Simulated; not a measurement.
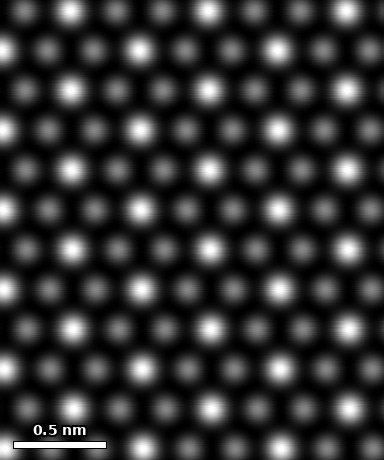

Integrated-DPC-like image of SrCl2 (P-3m1, No. 164) along [001]. Simulated as the projected potential of neutral atoms (B = 0.5 Å²) blurred by a 1.06 Å probe, the thin-sample limit of integrated differential phase contrast. A slight drift was added. Structure used: the end point of a relaxation at fixed volume with DFT PBEsol, scalar-relativistic, plane waves, PAW; the starting structure was generated, so it need not be a known form of this composition.

Interpret the image.

The columns repeat on a hexagonal net with a repeat of 4.37 Å (plane group p6mm). The brightest columns hold 1 Sr per repeat; in falling brightness follow 1 Cl (about 50 %). Brightness is counted from the darkest point of the image. The shortest distance between visible columns is 2.52 Å in projection. Along the beam the structure repeats every 5.87 Å (by the cell; the image doesn't show it).

Timing: the PBEsol fixed-volume relaxation behind this (3 atoms in its input) took 11 s (wall time) on 4 threads (processor not recorded). The program was a development build.
